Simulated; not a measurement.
## Electronic structure of Si in real space

```
Si
1.0
     2.60477    0.00000    0.00000
     0.00000    2.60477    0.00000
     0.00000    0.00000    2.60477
Si
1
Direct
  0.00000 0.00000 0.00000
```

Space group Pm-3m; set up as Si, simple cubic; a generated structure, not necessarily the stable one; changed on purpose from its base cell (volume × 1.08); computed pressure about −6 GPa in this cell.

Theory: DFT, revPBE, plane waves (420 eV) with PAW, scalar-relativistic.

The density is the valence pseudo-density of a PAW calculation; it isn't the true density close to the nuclei.

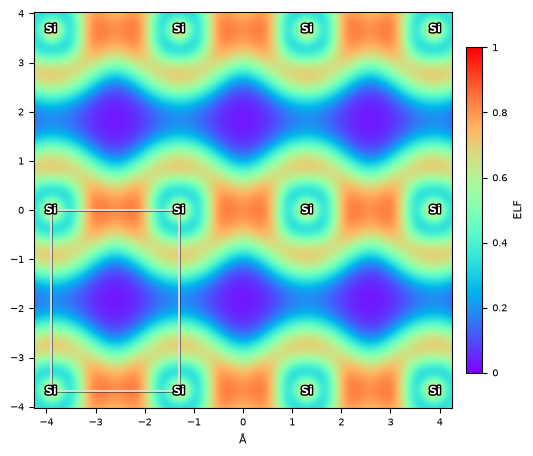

Figure 1. Electron localisation function on the (011) plane of the conventional cell.

> What do the fields say about this system?

The plane passes through Si nuclei.
Si–Si (2.60 Å): the ELF peaks at about 0.85 between the atoms.

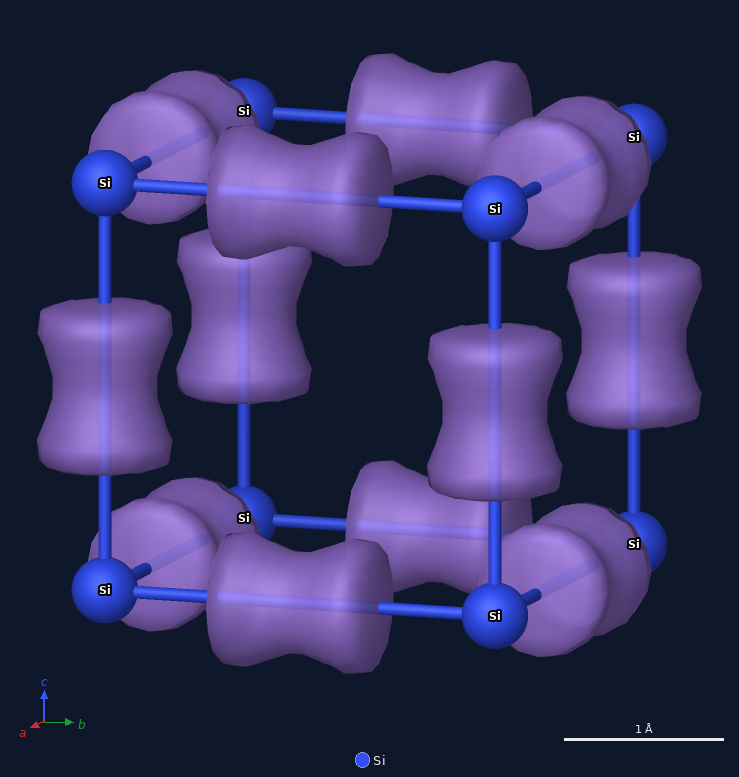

Figure 2. Isosurface of the ELF at 0.75 (purple), seen slightly off an axis. Only the valence region is drawn (cores and ρ < 0.01 e/Å³ removed). Sticks mark near contacts.

> Describe the localisation domains.

The surface consists of three regions between bonded Si–Si atoms, counted in one cell of 1 atoms. Any copies at cell faces, edges or corners count once.

> Does the calculation make it a metal, or give it a gap?

It has no gap at the Fermi level in this calculation.

Cost: the revPBE equation of state behind this took 0.4 s of wall time on 2 threads (processor not recorded). The program was a development build.
